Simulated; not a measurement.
## Honeycomb PAs bilayer (like faces together) in a perpendicular field

Wanted: the out-of-plane response of the honeycomb PAs bilayer (like faces together). A positive field points along +c.

Method: plane-wave DFT, PBE-D3(BJ), built-in PAW, in the first sound run; inputs show where later runs differ.

## 1. The starting structure

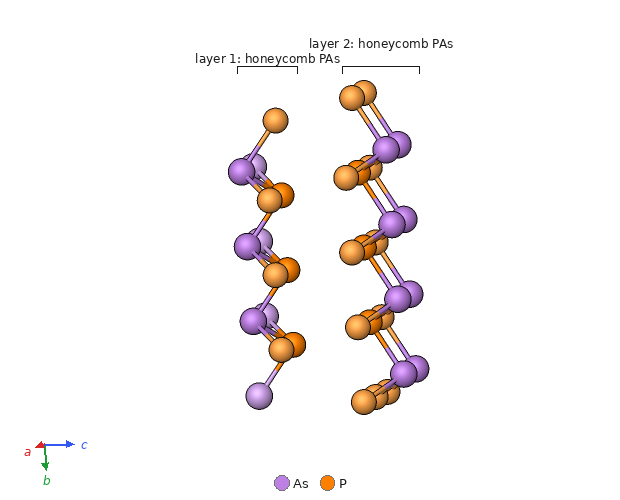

The cell as given, from the side, with the c axis across the page (arsenic purple, phosphorus orange). 1×3×1 cells are drawn. Some periodic images of atoms are drawn too.

The cell holds 4 atoms: 2 As and 2 P. Its edges and angles: a = 3.440 Å, b = 3.440 Å, c = 42.640 Å, α = 90.0°, β = 90.0°, γ = 120.0°. Regions: layer 1: honeycomb PAs, 2 atoms (1 As and 1 P); layer 2: honeycomb PAs, 2 atoms (1 As and 1 P). Vacuum lies along c.

## 2. Relaxing the slab

The starting cell is a guess, so the in-plane lattice and the atoms are relaxed first, with the slab cut off from its images along the normal.

Contents of input.yaml:

```yaml
crystal:
  lattice:
    - [3.44, 0.0, 0.0]
    - [-1.72, 2.979127389, 0.0]
    - [0.0, 0.0, 42.6400000011]
  atoms:
    - { symbol: As, position: [0.6666666667, 0.3333333333, 0.4315196998] }
    - { symbol: P, position: [0.3333333333, 0.6666666667, 0.4624765478] }
    - { symbol: As, position: [0.0, 0.0, 0.5684803002] }
    - { symbol: P, position: [0.6666666667, 0.3333333333, 0.5375234522] }
  periodic: [true, true, false]
kpoints:
  mp_grid: { grid: [12, 12, 1] }
hamiltonian:
  xc: pbe
  dispersion: d3bj
scf:
  occupations: { method: fermi_dirac, width: 0.05 }
  convergence: { dr2_threshold: 1.0e-09 }
relax:
  f_tol: 0.004
  max_steps: 90
  cell: {}
output:
  write_potential: true
  write_density: true
  volumetric_format: npy
```

On the command line:

```console
$ dft run input.yaml --threads 4 --pin off --max-ram 6144MiB --backend cpu --events-out ev --progress --plain --runs-dir out
```

Numbers of over 12 decimals in the logs are rounded to 6 here.

The program printed:

```text
Warning: relax.cell: scf.convergence.dr2_threshold = 1e-9 eV is looser than the 1.59422507884e-10 eV advised for a relaxation that steers and ends on the stress (1e-10 eV for each atom of the cell: 4, times the square of relax.cell.stress_2d_tol = 0.05 N/m over 15.8 Å (the atoms' height at the walk's start and 5 Å past either face), 3.157e-2 GPa, over a crystal's default 0.05). What an SCF threshold leaves in a stress goes as its square root, and in the free energy as the threshold itself, and one threshold admits the most on a small cell: [figures from the program's tests cut] Set scf.convergence.dr2_threshold to 1.59422507884e-10 eV or tighter. [rest of the remark cut]
Engine: dft, x86_64-unknown-linux-gnu
Pseudopotentials: kind: paw
Pseudopotential: As, paw, valence charge 15, recommended cutoff 420 eV (normal), As.paw
Pseudopotential: P, paw, valence charge 5, recommended cutoff 420 eV (normal), P.paw
Functional definition: PBE
  parameter kappa = 0.804
  parameter beta = 0.066725
  exchange = pbe_x(kappa = kappa, mu = beta*pi^2/3)
  correlation = pbe_c(beta = beta)
Crystal: 4 atoms, lattice volume = 436.983 Å³
Basis set: ecut = 420 eV, 8495 PW (Γ), exchange–correlation on 48×48×576 points (8 copies of the dense FFT grid, shifted against one another)
Bands: 24, of which v1, the nominal top of the filled ones, is band 20 counted from 1 (19 counted from 0)
Symmetry: 6 space group operations
Space group: P3m1 (ITA 156), of the structure as read, at distance tolerance 7.6e-5 Å
k-points: 19 of 144 (time reversal used)
Non-local potential: As, projectors of the file, l = 0: 2, l = 1: 2, l = 2: 3, l = 3: 1
Non-local potential: P, projectors of the file, l = 0: 2, l = 1: 2, l = 2: 2
PAW form: soft (Blöchl's): semilocal exchange-correlation on the pseudo side does not see the compensation charge
PAW one-centre angular grid: As, 590 points (default); XC on 64 Gauss nodes
PAW one-centre angular grid: P, 110 points (default); XC on 64 Gauss nodes
Initial density: superposition of atomic densities (neutral atoms: chi_scale 0, normalization atom), corrected by the library's trained network
Initial wavefunctions: pseudopotential atomic-orbital guess
Functional: x = pbe(κ = 0.804, μ = 0.219515), c = pbe(β = 0.066725)
SCF iter   1: F=—  HF=-11224.462784 eV  |F-HF|=—  |Δ(HF+E_count)|=         —  Δρ=1.11e-3  dr2=2.40e-2  ethr=1.77e-3  ⟨swp⟩=11.7  Hψ=2849  notcnv=0
preconditioner: auto → Resta (q_TF=auto, 1.832 Å⁻¹)  ε∞=1.9  [insulator: Δε(μ)=1.025 eV  Ē_g=8.504 eV  σ=0.050 eV  W_gap=1.00  n_scr=24 (ndim 8)  ℏωp=7.9 eV  f_vac=0.765  D(μ)=0.00/eV (n_scr^D=0)  ε∞_Penn≈1.9  vacuum switching on, ρ_ref=5.2e-3 e/Å³]
SCF iter   2: F=—  HF=-11224.464354 eV  |F-HF|=—  |Δ(HF+E_count)|=   1.57e-3  Δρ=1.09e-3  dr2=3.93e-2  ethr=6.01e-5  ⟨swp⟩=3.5  Hψ=1064  notcnv=0
SCF iter   3: F=—  HF=-11224.459629 eV  |F-HF|=—  |Δ(HF+E_count)|=   4.72e-3  Δρ=3.54e-4  dr2=5.66e-4  ethr=6.01e-5  ⟨swp⟩=2.4  Hψ=629  notcnv=0
SCF iter   4: F=—  HF=-11224.459911 eV  |F-HF|=—  |Δ(HF+E_count)|=   2.81e-4  Δρ=1.24e-4  dr2=4.34e-4  ethr=1.41e-6  ⟨swp⟩=4.0  Hψ=1034  notcnv=0
SCF iter   5: F=—  HF=-11224.459916 eV  |F-HF|=—  |Δ(HF+E_count)|=   5.03e-6  Δρ=9.12e-5  dr2=3.23e-4  ethr=1.09e-6  ⟨swp⟩=2.1  Hψ=551  notcnv=0
SCF iter   6: F=—  HF=-11224.459891 eV  |F-HF|=—  |Δ(HF+E_count)|=   2.48e-5  Δρ=3.94e-5  dr2=4.18e-5  ethr=8.08e-7  ⟨swp⟩=1.8  Hψ=526  notcnv=0
SCF iter   7: F=—  HF=-11224.459885 eV  |F-HF|=—  |Δ(HF+E_count)|=   5.51e-6  Δρ=1.01e-5  dr2=2.48e-6  ethr=1.05e-7  ⟨swp⟩=2.3  Hψ=607  notcnv=0
SCF iter   8: F=—  HF=-11224.459892 eV  |F-HF|=—  |Δ(HF+E_count)|=   6.29e-6  Δρ=2.22e-6  dr2=5.07e-8  ethr=6.19e-9  ⟨swp⟩=2.5  Hψ=702  notcnv=0
SCF iter   9: F=—  HF=-11224.459892 eV  |F-HF|=—  |Δ(HF+E_count)|=   2.72e-8  Δρ=5.17e-7  dr2=5.05e-9  ethr=1.27e-10  ⟨swp⟩=3.5  Hψ=997  notcnv=0
SCF iter  10: F=-11224.459892 eV  HF=-11224.459892 eV  |F-HF|=5.64e-11  |Δ(HF+E_count)|=  3.27e-10  Δρ=1.08e-7  dr2=8.60e-11  ethr=2.50e-12  ⟨swp⟩=11.2  Hψ=3410  notcnv=0
SCF 1 converged in 10 iterations: F = -11224.459892 eV  dr2 = 8.60e-11
  greatest PAW one-centre occupation: 0.999 electrons in one spin orbital (limit 2), on the As atom at site 0 (counted from 0), in its partial waves of l = 2
relax step   1: F+E_penalty+E_count = -11224.45989159 eV  Δ(F+E_penalty+E_count) = +0.000e0 eV  max|allowed force component| = 5.780e-2 eV/Å  Δτ_max = 0.0000 Å  P = -0.609 N/m  Ω = 436.983 Å³  fix = [c, alpha, beta]  reactions: c -0.000 N/m  (10 SCF iters, accepted)
Crystal: 4 atoms, lattice volume = 433.297 Å³
Basis set: ecut = 420 eV, 8435 PW (Γ), exchange–correlation on 48×48×576 points (8 copies of the dense FFT grid, shifted against one another)
Initial density: handed on by an earlier stage of this run
Initial wavefunctions: those handed on with the density
iter 1 solved again at ethr=2.20e-4 eV; its pass at ethr=3.10e-3 eV (dr2=8.78e-2 eV) is discarded
SCF iter   1: F=—  HF=-11224.480733 eV  |F-HF|=—  |Δ(HF+E_count)|=         —  Δρ=6.45e-3  dr2=8.79e-2  ethr=2.20e-4  ⟨swp⟩=2.2  Hψ=3641  notcnv=0  defer=2
preconditioner: auto → Resta (q_TF=auto, 1.834 Å⁻¹)  ε∞=1.9  [insulator: Δε(μ)=0.673 eV  Ē_g=8.534 eV  σ=0.050 eV  W_gap=1.00  n_scr=24 (ndim 8)  ℏωp=8.0 eV  f_vac=0.773  D(μ)=0.01/eV (n_scr^D=0)  ε∞_Penn≈1.9  vacuum switching on, ρ_ref=5.3e-3 e/Å³]
SCF iter   2: F=—  HF=-11224.484862 eV  |F-HF|=—  |Δ(HF+E_count)|=   4.13e-3  Δρ=3.31e-3  dr2=4.16e-2  ethr=2.20e-4  ⟨swp⟩=3.4  Hψ=732  notcnv=0  defer=2
SCF iter   3: F=—  HF=-11224.492658 eV  |F-HF|=—  |Δ(HF+E_count)|=   7.80e-3  Δρ=2.11e-3  dr2=7.89e-2  ethr=1.04e-4  ⟨swp⟩=3.6  Hψ=813  notcnv=0  defer=2
SCF iter   4: F=—  HF=-11224.485375 eV  |F-HF|=—  |Δ(HF+E_count)|=   7.28e-3  Δρ=3.48e-4  dr2=4.56e-3  ethr=1.04e-4  ⟨swp⟩=3.1  Hψ=718  notcnv=0  defer=2
SCF iter   5: F=—  HF=-11224.485070 eV  |F-HF|=—  |Δ(HF+E_count)|=   3.05e-4  Δρ=2.15e-4  dr2=2.58e-4  ethr=1.14e-5  ⟨swp⟩=2.5  Hψ=660  notcnv=0
SCF iter   6: F=—  HF=-11224.485094 eV  |F-HF|=—  |Δ(HF+E_count)|=   2.37e-5  Δρ=4.78e-5  dr2=2.24e-5  ethr=6.45e-7  ⟨swp⟩=2.4  Hψ=714  notcnv=0
SCF iter   7: F=—  HF=-11224.485092 eV  |F-HF|=—  |Δ(HF+E_count)|=   2.29e-6  Δρ=1.31e-5  dr2=8.18e-7  ethr=5.59e-8  ⟨swp⟩=2.8  Hψ=739  notcnv=0
SCF iter   8: F=—  HF=-11224.485099 eV  |F-HF|=—  |Δ(HF+E_count)|=   7.41e-6  Δρ=4.86e-6  dr2=9.76e-8  ethr=2.04e-9  ⟨swp⟩=3.2  Hψ=974  notcnv=0
SCF iter   9: F=—  HF=-11224.485099 eV  |F-HF|=—  |Δ(HF+E_count)|=   1.10e-7  Δρ=1.32e-6  dr2=7.60e-9  ethr=2.44e-10  ⟨swp⟩=2.8  Hψ=900  notcnv=0
[...]
SCF iter   3: F=—  HF=-11224.491428 eV  |F-HF|=—  |Δ(HF+E_count)|=   2.86e-3  Δρ=7.82e-4  dr2=1.91e-2  ethr=8.42e-5  ⟨swp⟩=3.1  Hψ=822  notcnv=0
SCF iter   4: F=—  HF=-11224.489274 eV  |F-HF|=—  |Δ(HF+E_count)|=   2.15e-3  Δρ=2.94e-4  dr2=2.41e-3  ethr=4.77e-5  ⟨swp⟩=2.0  Hψ=563  notcnv=0
SCF iter   5: F=—  HF=-11224.488956 eV  |F-HF|=—  |Δ(HF+E_count)|=   3.18e-4  Δρ=7.24e-5  dr2=1.23e-4  ethr=6.03e-6  ⟨swp⟩=2.2  Hψ=619  notcnv=0
SCF iter   6: F=—  HF=-11224.488944 eV  |F-HF|=—  |Δ(HF+E_count)|=   1.24e-5  Δρ=1.27e-5  dr2=3.99e-6  ethr=3.08e-7  ⟨swp⟩=2.6  Hψ=734  notcnv=0
SCF iter   7: F=—  HF=-11224.488954 eV  |F-HF|=—  |Δ(HF+E_count)|=   1.01e-5  Δρ=4.00e-6  dr2=2.28e-7  ethr=9.99e-9  ⟨swp⟩=3.2  Hψ=848  notcnv=0
SCF iter   8: F=—  HF=-11224.488954 eV  |F-HF|=—  |Δ(HF+E_count)|=   3.41e-8  Δρ=1.14e-6  dr2=1.65e-8  ethr=5.70e-10  ⟨swp⟩=3.2  Hψ=819  notcnv=0
SCF iter   9: F=-11224.488954 eV  HF=-11224.488954 eV  |F-HF|=8.28e-10  |Δ(HF+E_count)|=   6.20e-9  Δρ=2.72e-7  dr2=8.88e-10  ethr=2.50e-12  ⟨swp⟩=9.5  Hψ=3932  notcnv=0
SCF 3 converged in 9 iterations: F = -11224.488954 eV  dr2 = 8.88e-10
relax step   3: F+E_penalty+E_count = -11224.48895415 eV  Δ(F+E_penalty+E_count) = -3.855e-3 eV  max|allowed force component| = 9.281e-2 eV/Å  Δτ_max = 0.1994 Å  P = +0.740 N/m  Ω = 436.547 Å³  energy of the carried Pulay correction = +1.078e-5 eV  fix = [c, alpha, beta]  reactions: c +0.000 N/m  (9 SCF iters, accepted)
[...]
relax step   4: F+E_penalty+E_count = -11224.49242890 eV  Δ(F+E_penalty+E_count) = -3.475e-3 eV  max|allowed force component| = 6.041e-2 eV/Å  Δτ_max = 0.0743 Å  P = +0.138 N/m  Ω = 438.126 Å³  energy of the carried Pulay correction = -2.820e-5 eV  fix = [c, alpha, beta]  reactions: c +0.000 N/m  (10 SCF iters, accepted)
[...]
relax step   5: F+E_penalty+E_count = -11224.49264140 eV  Δ(F+E_penalty+E_count) = -2.125e-4 eV  max|allowed force component| = 9.354e-3 eV/Å  Δτ_max = 0.0063 Å  P = +0.068 N/m  Ω = 438.332 Å³  energy of the carried Pulay correction = -3.327e-5 eV  fix = [c, alpha, beta]  reactions: c +0.000 N/m  (9 SCF iters, accepted)
[...]
relax step   6: F+E_penalty+E_count = -11224.49266090 eV  Δ(F+E_penalty+E_count) = -1.951e-5 eV  max|allowed force component| = 5.978e-4 eV/Å  Δτ_max = 0.0035 Å  P = +0.006 N/m  Ω = 438.743 Å³  energy of the carried Pulay correction = -4.339e-5 eV  fix = [c, alpha, beta]  reactions: c +0.000 N/m  (7 SCF iters, accepted)
Initial wavefunctions: pseudopotential atomic-orbital guess (no wavefunctions were taken with the density)
iter 1 solved again at ethr=4.92e-7 eV; its pass at ethr=3.10e-3 eV (dr2=1.97e-4 eV) is discarded
SCF iter   1: F=—  HF=-11224.492695 eV  |F-HF|=—  |Δ(HF+E_count)|=         —  Δρ=2.49e-6  dr2=3.48e-9  ethr=4.92e-7  ⟨swp⟩=5.9  Hψ=4864  notcnv=0
eigensolver tolerance schedule: the retry pair's looser diagonalisation over-reported the residual by 56559.94 of it (diagonalisation noise at an unbounded share of the residual, at the tolerance the schedule requests for it); recorded, not acted on — ethr = c·dr2/N_el stays at c = 1.0e-1
preconditioner: auto → LDOS  [insulator: Δε(μ)=0.306 eV  Ē_g=8.538 eV  σ=0.050 eV  W_gap=0.91  n_scr=24 (ndim 8)  ℏωp=7.9 eV  f_vac=0.778  D(μ)=0.19/eV (n_scr^D=2)  ε∞_Penn≈1.9  β→1.0]
SCF iter   2: F=—  HF=-11224.492711 eV  |F-HF|=—  |Δ(HF+E_count)|=   1.61e-5  Δρ=1.19e-6  dr2=9.21e-9  ethr=8.69e-12  ⟨swp⟩=6.1  Hψ=1894  notcnv=0
SCF iter   3: F=—  HF=-11224.492711 eV  |F-HF|=—  |Δ(HF+E_count)|=   9.67e-9  Δρ=4.32e-7  dr2=1.72e-9  ethr=8.69e-12  ⟨swp⟩=2.2  Hψ=844  notcnv=0
SCF iter   4: F=—  HF=-11224.492711 eV  |F-HF|=—  |Δ(HF+E_count)|=   8.35e-9  Δρ=3.34e-7  dr2=3.98e-9  ethr=4.30e-12  ⟨swp⟩=3.2  Hψ=733  notcnv=0  recentre
SCF iter   5: F=-11224.492711 eV  HF=-11224.492711 eV  |F-HF|=1.07e-8  |Δ(HF+E_count)|=   2.16e-9  Δρ=6.72e-8  dr2=6.85e-11  ethr=2.50e-12  ⟨swp⟩=12.4  Hψ=3680  notcnv=0
SCF 7 converged in 5 iterations: F = -11224.492711 eV  dr2 = 6.85e-11
relax step   7: F+E_penalty+E_count = -11224.49271143 eV  Δ(F+E_penalty+E_count) = -5.053e-5 eV  max|allowed force component| = 6.084e-4 eV/Å  Δτ_max = 0.0000 Å  P = +0.007 N/m  Ω = 438.743 Å³  fix = [c, alpha, beta]  reactions: c +0.000 N/m  stress off target by 7.10e-3 N/m on what of the cell is left free  SCF on the basis re-selected at this cell (its energy is not comparable with the rows above)  (5 SCF iters)
basis re-selected at this cell: Δ(F+E_penalty+E_count) = -5.053e-5 eV, ΔP = +0.001 N/m vs the last step (what re-selecting the basis moved, of the pressure what is left beyond the Pulay correction that the steps carried, after the strain that the cell walked since its last selection, with what the two solves' SCF thresholds leave and, on support functions, any second-order correction that the steps lacked; it is no m [...]
WARN: The input density's exchange-correlation potential varies sharply where the density is thin. Do not read a vacuum level from v_tot or v_xc, or from such a field of the output density. On a cell that repeats whose density bears no net charge and no dipole along the vacuum's axis use v_es (v_loc + v_h of the components); under efield.dipole_correction with no amplitude use v_es + v_field, which holds any external [...]
SCF converged after 5 iterations
Free energy (F): -11224.492711 eV
Harris-Foulkes:  -11224.492711 eV  (|F-HF|=1.07e-8)
Internal energy: -11224.490538 eV  (E = F + TS)
E sigma→0 (E₀):  -11224.491625 eV
Entropy (-TS):   -0.002173 eV (-0.543 meV/atom)
Fermi energy:    -4.189497 eV
--- Per-component energies (eV) ---
  E_band       = -1025.733617
  E_kinetic    = 343.214769
  E_local      = -115597.947811  (includes V_loc(G=0)·N_el)
  E_nonlocal   = -1272.837252
  E_hartree    = 57664.757118
  E_xc         = -279.935017
  E_vxc        = -277.918423  (∫ρ·V_xc dr)
  E_paw        = -4808.275415  (= ΣΔE_a)
  E_vpaw       = 450.241653  (= ΣTr[D̂ρ^β])
  E_aug_tail   = 0.000023  (compensation charges beyond the density's cutoff)
  E_ewald      = 52727.697200
  E_disp       = -1.164152  (pairwise vdW)
  E_smearing   = -0.002173  (= −TS)
  E_closure    = 0.000000  (closes the sum)
  Σ components = -11224.492711   (vs F -11224.492711, Δ=0.00e0)
--- Forces (eV/Å), atoms counted from 1 ---
  atom   1  As    -0.00000000     0.00000000     0.00060832
  atom   2  P      0.00000000    -0.00000000     0.00009857
  atom   3  As     0.00000000     0.00000000    -0.00029755
  atom   4  P      0.00000000    -0.00000000    -0.00040957
  max |Σ_I F_I| component: 2.36e-7 eV/Å
--- 2D stress c σ (N/m, compression-positive) ---
        0.007097      -0.000000      -0.000000
        0.000000       0.007097      -0.000000
       -0.000000      -0.000000       0.000000
  P = ½ c Tr σ = 0.0071 N/m
--- Band table (eV; the first three rows and the last of 19) ---
  k-point 0: bands = [... 16 lower, -5.7201, -5.5082, -5.5082, -4.4787, -2.8511, -2.3576, -2.0015, -2.0015]
  k-point 1: bands = [... 16 lower, -6.3171, -5.9584, -5.7150, -4.3460, -2.4930, -2.3399, -1.7686, -1.6528]
  k-point 2: bands = [... 16 lower, -6.4908, -6.4670, -6.1871, -4.5527, -2.9982, -2.7535, -1.3530, -0.8795]
  k-point 18: bands = [... 16 lower, -8.2600, -7.6929, -7.4429, -6.7855, -3.7082, -3.2331, -1.1436, -0.4121]
  the weakly bound empty levels are not read free of the cell's end (no_gap_told)
--- Relaxed structure (6 steps of the walk, 6 accepted, 1 SCFs on fresh bases) ---
  F+E_penalty+E_count = -11224.49271143 eV   max|allowed force component| = 6.084e-4 eV/Å   (the final SCF, on the basis selected at the relaxed cell)
  cell:  # Å, volume = 438.7427 Å³
    - [3.446919, 0, 0]
    - [-1.723459, 2.985119, 0]
    - [0, 0, 42.6400000011]
  atoms:
    - { symbol: As, position: [0.666667, 0.333333, 0.438835] }
    - { symbol: P, position: [0.333333, 0.666667, 0.469790] }
    - { symbol: As, position: [1.0548785381558434e-17, -9.25185853848912e-17, 0.561070] }
    - { symbol: P, position: [0.666667, 0.333333, 0.530305] }
```

Run time: 25 s. Hardware: 4 threads of Intel Xeon Platinum 8375C at 2.90GHz (Ice Lake), shared host; peak memory 0.79 GiB.

Step by step:

```
step  energy less that of the first step (eV)  largest force component (eV/Å)  volume (Å³)
   1                                   0.0000                          0.0578       436.98
   2                                  -0.0252                          0.1400       433.30
   3                                  -0.0291                          0.0928       436.55
   4                                  -0.0325                          0.0604       438.13
   5                                  -0.0327                          0.0094       438.33
   6                                  -0.0328                          0.0006       438.74
  7*                                  -0.0328                          0.0006       438.74
```

Relaxation steps marked * repeat the geometry before them on a plane-wave basis chosen anew for their cell, so energy and pressure can jump there.

Forces are held to the 6 operations that the run works with; a distortion that breaks them can't arise in this run.

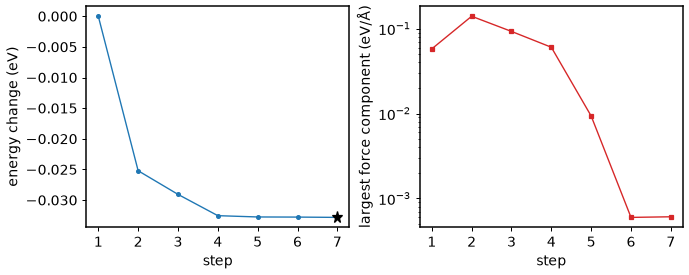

Energy and largest force along the relaxation. Stars mark steps on a basis chosen anew.

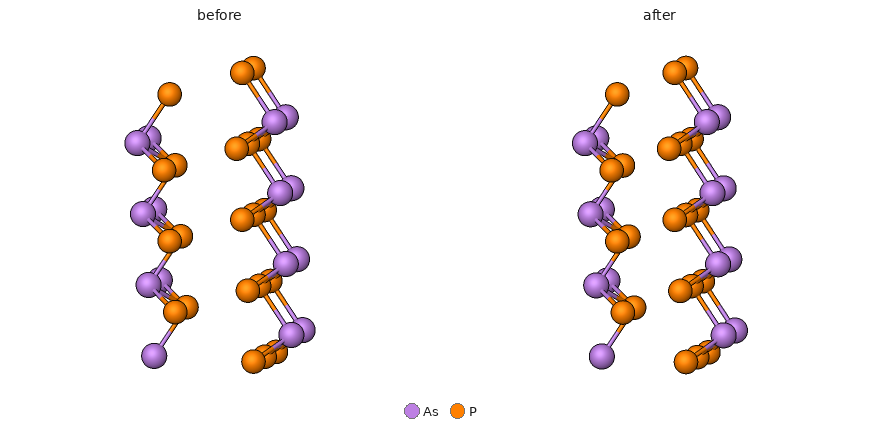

The structure before and after the relaxation, drawn at the same scale.

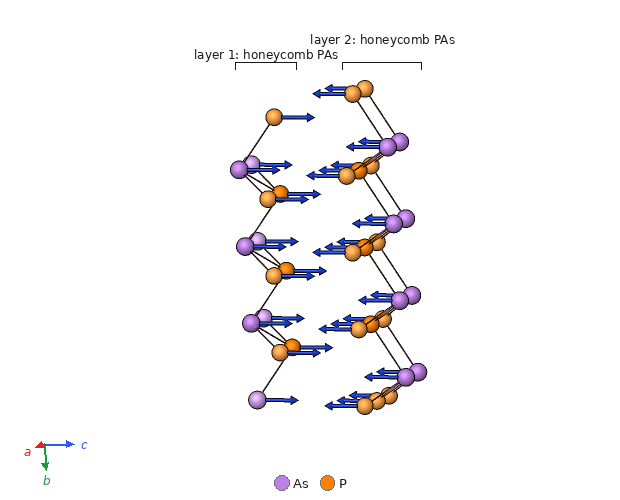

Displacements in the relaxation, exaggerated, measured against the changing cell; the longest in the cell stands for 0.32 Å. 1×3×1 cells are drawn. Some periodic images of atoms are drawn too.

```
cell as run  before  after  change
      a (Å)   3.440  3.447  +0.2 %
      b (Å)   3.440  3.447  +0.2 %
```

The atoms that moved most (Å, along periodic axes as changes of fractional coordinates times the final cell, across vacuum about the mean position):

```
atom     dx     dy      dz  length
 As3  0.000  0.000  -0.316   0.316
 As1  0.000  0.000   0.312   0.312
  P2  0.000  0.000   0.312   0.312
  P4  0.000  0.000  -0.308   0.308
```

The relaxed structure:

```xyz
4
Lattice="3.4469 0.0000 0.0000 -1.7235 2.9851 0.0000 0.0000 0.0000 42.6400" Properties=species:S:1:pos:R:3
As    1.7235    0.9950   18.7119
P     0.0000    1.9901   20.0318
As    0.0000    0.0000   23.9240
P     1.7235    0.9950   22.6122
```

Numbers from this step:

| Quantity | Value |
| --- | --- |
| energy at zero smearing | -11224.4916 eV |

The lattice constant a goes from 3.440 to 3.447 Å.

[end of part 1 of 3]

[Logs are printed without paths, hosts, clocks, repeated set-up lines and the standing remarks that a program may print on its own settings, such as how far it seeks lower states.]

[Hosts, paths, dates, database ids (printed as entryN), source tags and the programs' standing remarks are cut or masked in the printed files.]

[Maps of the electrostatic potential energy from the program leave out the sawtooth potential of an applied field or a dipole correction, so their vacuum need not be flat; planar profiles and work functions include it.]
